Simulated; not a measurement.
Geometry relaxation of Zn (part 3 of 3)

The same run, continued: Zn (slab, 6 atoms in the cell); DFT, PBE, plane waves, PAW, no spin polarisation; cutoff 660 eV, 14×7×1 k-mesh, Fermi–Dirac smearing of 0.1 eV.

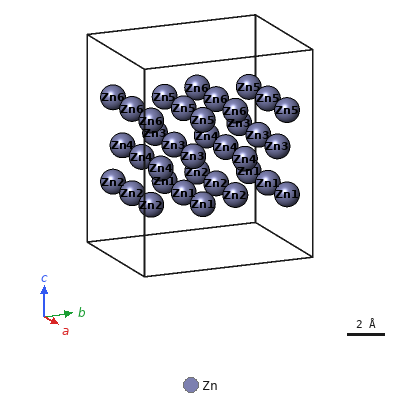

Figure 1. The geometry at step 4 of the log (spheres-only view of the 3 × 2 repeat of the cell, with the vacuum cut short, seen slightly off an axis; atoms are numbered from 1 in the order of the input).

### Output, continued
```
  k-point 1: bands = ["-124.7481", "-124.7474", "-124.6320", "-124.6320", "-124.6312", "-124.6312", "-78.9116", "-78.9106", "-78.9063", "-78.8964", "-78.8830", "-78.8810", "-78.8027", "-78.8024", "-78.8016", "-78.8013", "-78.7886", "-78.7886", "-78.7786", "-78.7786", "-78.7665", "-78.7665", "-78.7645", "-78.7644", "-7.5466", "-6.5095", "-6.4737", "-6.4468", "-6.3539", "-6.2613", "-6.1838", "-6.0300", "-5.8656", "-5.8432", "-5.8201", "-5.7857", "-5.7777", "-5.5968", "-5.5928", "-5.5886", "-5.5482", "-5.5260", "-5.4689", "-5.4581", "-5.4473", "-5.3672", "-5.3238", "-5.3198", "-5.2720", "-5.2293", "-5.2229", "-5.2209", "-5.1759", "-5.1400", "-5.1081", "-5.1049", "-2.7971", "-2.6844", "-1.2810", "0.1024", "0.7184", "1.1144", "2.1247", "3.6951", "4.3112", "4.3674", "5.4373", "5.8056", "7.0662", "7.3459", "7.9811", "8.9617"]
  k-point 2: bands = ["-124.7480", "-124.7475", "-124.6319", "-124.6319", "-124.6312", "-124.6312", "-78.9114", "-78.9108", "-78.9048", "-78.8979", "-78.8827", "-78.8813", "-78.8026", "-78.8024", "-78.8017", "-78.8014", "-78.7871", "-78.7871", "-78.7801", "-78.7801", "-78.7662", "-78.7662", "-78.7648", "-78.7647", "-7.2268", "-6.4730", "-6.3815", "-6.3495", "-6.3421", "-6.2404", "-6.1153", "-5.9898", "-5.8586", "-5.8457", "-5.8088", "-5.7656", "-5.7350", "-5.7182", "-5.5826", "-5.5367", "-5.5354", "-5.5189", "-5.5144", "-5.4128", "-5.4057", "-5.3964", "-5.3627", "-5.3193", "-5.3171", "-5.2829", "-5.2795", "-5.1732", "-5.1608", "-5.1596", "-5.1454", "-4.9704", "-4.0259", "-2.6367", "-2.5120", "-0.2566", "0.5229", "2.8778", "2.9224", "4.0330", "4.5397", "5.7845", "5.8347", "6.1598", "7.2893", "7.4181", "7.6867", "8.2536"]
  k-point 31: bands = ["-124.7462", "-124.7462", "-124.6302", "-124.6302", "-124.6298", "-124.6298", "-78.9091", "-78.9091", "-78.9058", "-78.9058", "-78.8981", "-78.8981", "-78.8007", "-78.8007", "-78.8001", "-78.8001", "-78.7890", "-78.7890", "-78.7888", "-78.7888", "-78.7807", "-78.7807", "-78.7804", "-78.7804", "-6.2835", "-6.2835", "-6.2654", "-6.2654", "-6.1451", "-6.1451", "-6.1212", "-6.1212", "-6.1097", "-6.1097", "-5.8860", "-5.8860", "-5.5327", "-5.5327", "-5.4479", "-5.4479", "-5.4328", "-5.4328", "-5.4284", "-5.4284", "-5.3001", "-5.3001", "-5.2133", "-5.2133", "-5.1541", "-5.1541", "-5.0503", "-5.0503", "-5.0355", "-5.0355", "-0.5594", "-0.5594", "0.3033", "0.3033", "0.5931", "0.5931", "2.4819", "2.4819", "3.5415", "3.5415", "4.3635", "4.3635", "6.9267", "6.9267", "8.1181", "8.1181", "9.5525", "9.5525"]
--- Relaxed structure (6 steps of the walk, 6 accepted, 0 SCFs on fresh bases) ---
  F+E_penalty+E_count = -44897.84906271 eV   max|allowed force component| = 4.700e-3 eV/Å
  atoms:
    - { symbol: Zn, position: [0.7500000000000001, 0.75, 0.38618463870262937] }
    - { symbol: Zn, position: [0.25, 0.25000000000000006, 0.3858673359802409] }
    - { symbol: Zn, position: [0.25, 0.75, 0.5001582181509349] }
    - { symbol: Zn, position: [0.7500000000000001, 0.25000000000000006, 0.4998417948479111] }
    - { symbol: Zn, position: [0.7500000000000001, 0.75, 0.6141326584036279] }
    - { symbol: Zn, position: [0.25, 0.25000000000000006, 0.6138153539146559] }
```

### File rho_z.tsv
```
# z_ang	rho[e/angstrom^3]
# format = dft-planar-average/11
# lattice	2.635812902	0.000000000	0.000000000
# lattice	0.000000000	5.092917253	0.000000000
# lattice	0.000000000	0.000000000	21.326300000
# sites	6
# site	30	1.976859677	3.819687940	8.235889460
# site	30	0.658953226	1.273229313	8.229122567
# site	30	0.658953226	3.819687940	10.666524208
# site	30	1.976859677	1.273229313	10.659776069
# site	30	1.976859677	3.819687940	13.097177313
# site	30	0.658953226	1.273229313	13.090410382
0.000000	-1.160157e-6
0.118479	1.160724e-6
0.236959	-1.159959e-6
0.355438	1.163596e-6
0.473918	-1.160703e-6
0.592397	1.169794e-6
0.710877	-1.160159e-6
0.829356	1.180413e-6
0.947836	-1.158470e-6
1.066315	1.197510e-6
1.184794	-1.151430e-6
1.303274	1.224811e-6
1.421753	-1.135771e-6
1.540233	1.269139e-6
1.658712	-1.101156e-6
1.777192	1.342338e-6
1.895671	-1.033351e-6
2.014151	1.466416e-6
2.132630	-9.021905e-7
2.251109	1.679413e-6
2.369589	-6.578328e-7
2.488068	2.052234e-6
2.606548	-2.056032e-7
2.725027	2.708411e-6
2.843507	6.204122e-7
2.961986	3.877304e-6
3.080466	2.125440e-6
3.198945	5.962600e-6
3.317424	4.855081e-6
3.435904	9.709894e-6
3.554383	9.803695e-6
3.672863	1.644293e-5
3.791342	1.876188e-5
3.909822	2.859536e-5
4.028301	3.498359e-5
4.146781	5.051480e-5
4.265260	6.434649e-5
4.383739	9.016618e-5
4.502219	1.175224e-4
4.620698	1.618451e-4
4.739178	2.138353e-4
4.857657	2.917135e-4
4.976137	3.884310e-4
5.094616	5.270159e-4
5.213096	7.053035e-4
5.331575	9.545501e-4
5.450054	1.281544e-3
5.568534	1.732448e-3
5.687013	2.331946e-3
5.805493	3.152265e-3
5.923972	4.249692e-3
6.042452	5.743400e-3
6.160931	7.748022e-3
6.279411	1.045999e-2
6.397890	1.408836e-2
6.516369	1.896110e-2
6.634849	2.544939e-2
6.753328	3.409032e-2
6.871808	4.554690e-2
6.990287	6.083850e-2
7.108767	8.142227e-2
7.227246	1.098626e-1
7.345726	1.512536e-1
7.464205	2.161350e-1
7.582684	3.361211e-1
7.701164	6.125937e-1
7.819643	1.211107e0
7.938123	2.200404e0
8.056602	3.348047e0
8.175082	4.138799e0
8.293561	4.125480e0
8.412041	3.316246e0
8.530520	2.167287e0
8.648999	1.189849e0
8.767479	6.069109e-1
8.885958	3.440686e-1
9.004438	2.359763e-1
9.122917	1.835389e-1
9.241397	1.561405e-1
9.359876	1.436817e-1
9.478356	1.419399e-1
9.596835	1.501438e-1
9.715314	1.704069e-1
9.833794	2.093420e-1
9.952273	2.834417e-1
10.070753	4.520797e-1
10.189232	8.581258e-1
10.307712	1.648746e0
10.426191	2.764367e0
10.544671	3.809776e0
10.663150	4.244258e0
10.781629	3.809777e0
10.900109	2.764370e0
11.018588	1.648748e0
11.137068	8.581272e-1
11.255547	4.520803e-1
11.374027	2.834420e-1
11.492506	2.093422e-1
11.610986	1.704070e-1
11.729465	1.501438e-1
11.847944	1.419400e-1
11.966424	1.436817e-1
12.084903	1.561405e-1
12.203383	1.835390e-1
12.321862	2.359764e-1
12.440342	3.440688e-1
12.558821	6.069113e-1
12.677301	1.189850e0
12.795780	2.167288e0
12.914259	3.316247e0
13.032739	4.125480e0
13.151218	4.138799e0
13.269698	3.348046e0
13.388177	2.200403e0
13.506657	1.211106e0
13.625136	6.125933e-1
13.743616	3.361209e-1
13.862095	2.161349e-1
13.980574	1.512535e-1
14.099054	1.098626e-1
14.217533	8.142224e-2
14.336013	6.083849e-2
14.454492	4.554689e-2
14.572972	3.409031e-2
14.691451	2.544938e-2
14.809931	1.896109e-2
14.928410	1.408836e-2
15.046889	1.045999e-2
15.165369	7.748019e-3
15.283848	5.743398e-3
15.402328	4.249691e-3
15.520807	3.152264e-3
15.639287	2.331945e-3
15.757766	1.732447e-3
15.876246	1.281543e-3
15.994725	9.545498e-4
16.113204	7.053033e-4
16.231684	5.270158e-4
16.350163	3.884309e-4
16.468643	2.917134e-4
16.587122	2.138353e-4
16.705602	1.618450e-4
16.824081	1.175223e-4
16.942561	9.016616e-5
17.061040	6.434647e-5
17.179519	5.051479e-5
17.297999	3.498357e-5
17.416478	2.859536e-5
17.534958	1.876187e-5
17.653437	1.644293e-5
17.771917	9.803689e-6
17.890396	9.709897e-6
18.008876	4.855077e-6
18.127355	5.962599e-6
18.245834	2.125436e-6
18.364314	3.877308e-6
18.482793	6.204090e-7
18.601273	2.708411e-6
18.719752	-2.056061e-7
18.838232	2.052237e-6
18.956711	-6.578354e-7
19.075191	1.679413e-6
19.193670	-9.021928e-7
19.312149	1.466419e-6
19.430629	-1.033353e-6
19.549108	1.342338e-6
19.667588	-1.101157e-6
19.786067	1.269142e-6
19.904547	-1.135773e-6
20.023026	1.224810e-6
20.141506	-1.151431e-6
20.259985	1.197512e-6
20.378464	-1.158471e-6
20.496944	1.180412e-6
20.615423	-1.160160e-6
20.733903	1.169796e-6
20.852382	-1.160703e-6
20.970862	1.163595e-6
21.089341	-1.159959e-6
21.207821	1.160725e-6
```

### Trajectory as extended XYZ (Å, eV, eV/Å), 6 frames, from step=1 to step=6
```
6
Lattice="2.6358 0.0000 0.0000 0.0000 5.0929 0.0000 0.0000 0.0000 21.3263" Properties=species:S:1:pos:R:3:forces:R:3 step=1 energy=-44897.51169
Zn    1.9769    3.8197    8.0000    0.0000   0.0000  -0.0718
Zn    0.6590    1.2732    8.7609    0.0000   0.0000  -0.5138
Zn    0.6590    3.8197   10.2827    0.0000   0.0000   0.1958
Zn    1.9769    1.2732   11.0436    0.0000   0.0000  -0.1958
Zn    1.9769    3.8197   12.5654    0.0000   0.0000   0.5138
Zn    0.6590    1.2732   13.3263    0.0000   0.0000   0.0718
6
Lattice="2.6358 0.0000 0.0000 0.0000 5.0929 0.0000 0.0000 0.0000 21.3263" Properties=species:S:1:pos:R:3:forces:R:3 step=2 energy=-44897.70988
Zn    1.9769    3.8197    8.1005    0.0000   0.0000  -0.0539
Zn    0.6590    1.2732    8.5667    0.0000   0.0000  -0.3183
Zn    0.6590    3.8197   10.4248    0.0000   0.0000   0.1519
Zn    1.9769    1.2732   10.9015    0.0000   0.0000  -0.1519
Zn    1.9769    3.8197   12.7596    0.0000   0.0000   0.3183
Zn    0.6590    1.2732   13.2258    0.0000   0.0000   0.0539
6
Lattice="2.6358 0.0000 0.0000 0.0000 5.0929 0.0000 0.0000 0.0000 21.3263" Properties=species:S:1:pos:R:3:forces:R:3 step=3 energy=-44897.82145
Zn    1.9769    3.8197    8.1456    0.0000   0.0000   0.0355
Zn    0.6590    1.2732    8.3719    0.0000   0.0000  -0.1172
Zn    0.6590    3.8197   10.5510    0.0000   0.0000   0.0686
Zn    1.9769    1.2732   10.7753    0.0000   0.0000  -0.0686
Zn    1.9769    3.8197   12.9544    0.0000   0.0000   0.1172
Zn    0.6590    1.2732   13.1807    0.0000   0.0000  -0.0355
6
Lattice="2.6358 0.0000 0.0000 0.0000 5.0929 0.0000 0.0000 0.0000 21.3263" Properties=species:S:1:pos:R:3:forces:R:3 step=4 energy=-44897.84493
Zn    1.9769    3.8197    8.2829    0.0000   0.0000  -0.0396
Zn    0.6590    1.2732    8.1968    0.0000   0.0000   0.0140
Zn    0.6590    3.8197   10.7089    0.0000   0.0000  -0.0353
Zn    1.9769    1.2732   10.6174    0.0000   0.0000   0.0353
Zn    1.9769    3.8197   13.1295    0.0000   0.0000  -0.0140
Zn    0.6590    1.2732   13.0434    0.0000   0.0000   0.0396
6
Lattice="2.6358 0.0000 0.0000 0.0000 5.0929 0.0000 0.0000 0.0000 21.3263" Properties=species:S:1:pos:R:3:forces:R:3 step=5 energy=-44897.84906
Zn    1.9769    3.8197    8.2359    0.0000   0.0000  -0.0047
Zn    0.6590    1.2732    8.2291    0.0000   0.0000   0.0000
Zn    0.6590    3.8197   10.6665    0.0000   0.0000  -0.0022
Zn    1.9769    1.2732   10.6598    0.0000   0.0000   0.0022
Zn    1.9769    3.8197   13.0972    0.0000   0.0000   0.0000
Zn    0.6590    1.2732   13.0904    0.0000   0.0000   0.0047
6
Lattice="2.6358 0.0000 0.0000 0.0000 5.0929 0.0000 0.0000 0.0000 21.3263" Properties=species:S:1:pos:R:3:forces:R:3 step=6 energy=-44897.84906
Zn    1.9769    3.8197    8.2359    0.0000   0.0000  -0.0047
Zn    0.6590    1.2732    8.2291    0.0000   0.0000   0.0000
Zn    0.6590    3.8197   10.6665    0.0000   0.0000  -0.0022
Zn    1.9769    1.2732   10.6598    0.0000   0.0000   0.0022
Zn    1.9769    3.8197   13.0972    0.0000   0.0000   0.0000
Zn    0.6590    1.2732   13.0904    0.0000   0.0000   0.0047
```

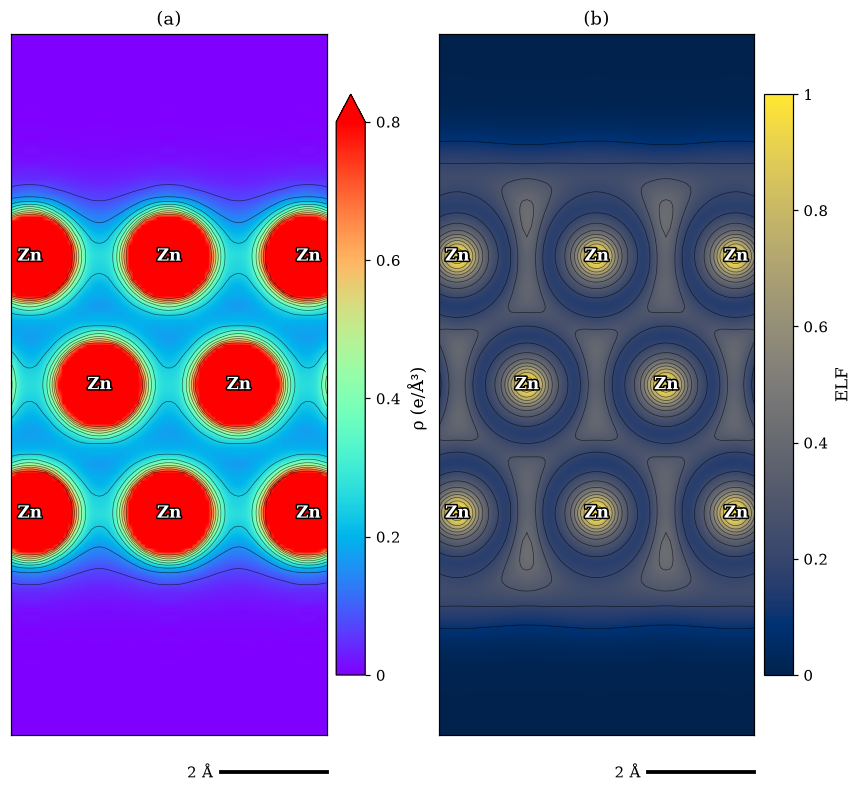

Figure 2. (a) valence pseudo-density; (b) ELF on the (010) plane of the calculation cell, a cut from vacuum to vacuum. Zn–Zn (2.64 Å): ρ is about 0.26 e/Å³ halfway; the ELF is about 0.35 at the midpoint, as expected for metallic bonding. Zn–Zn (2.76 Å): the density is about 0.2 e/Å³ at the midpoint; the ELF is about 0.25 at the midpoint; no localised pair between them. The density dies away to nearly zero in the vacuum. The strong features right at Zn lie inside the PAW spheres (semicore, d or f shells) and say nothing about bonding. In a PAW calculation such maps are meaningful between the atoms, not at the nuclei.

The run was set up as follows.

### The input
```yaml
crystal:
  lattice:
    - [2.6358129023, 0.0, 0.0]
    - [0.0, 5.0929172529, 0.0]
    - [0.0, 0.0, 21.3263]
  atoms:
    - { symbol: Zn, position: [0.75, 0.75, 0.3751247165] }
    - { symbol: Zn, position: [0.25, 0.25, 0.4108033692] }
    - { symbol: Zn, position: [0.25, 0.75, 0.4821606737] }
    - { symbol: Zn, position: [0.75, 0.25, 0.5178393263] }
    - { symbol: Zn, position: [0.75, 0.75, 0.5891966308] }
    - { symbol: Zn, position: [0.25, 0.25, 0.6248752835] }
kpoints:
  mp_grid: { grid: [14, 7, 1] }
scf:
  occupations: { method: fermi_dirac, width: 0.1 }
hamiltonian:
  xc: pbe
  pseudopotentials: { kind: paw, source: dft }
output:
  forces: true
  stress: true
  eigenvalues: true
  write_density: true
  write_potential: true
  elf: true
  volumetric_format: npy
relax:
  f_tol: 0.01
  max_steps: 40
efield:
  axis: 3
  amplitude: 0
  dipole_correction: true
```

Run as:
```bash
dft run input.yaml --threads 2 --pin off --max-ram 4096MiB --backend cpu --events-out ev --progress --plain --runs-dir out
```

### Results in brief

```tsv
quantity	value
outcome	converged
electrons treated	120
free energy	−44897.8491 eV
Fermi energy	1.415 eV
final volume	286.28 Å³
largest force (length of the vector) at the end	0.005 eV/Å
hardware	2 threads of Arm Neoverse V2, 24 GiB of memory available, shared host
wall time	7.6 min (CPU time 15 min)
peak memory	1.3 GiB
```

### Notes

Settings noted for this run: hamiltonian.pseudopotentials = {"kind": "paw", "source": "dft"}. The program warns: the SCF threshold is looser than advised for the printed stress.
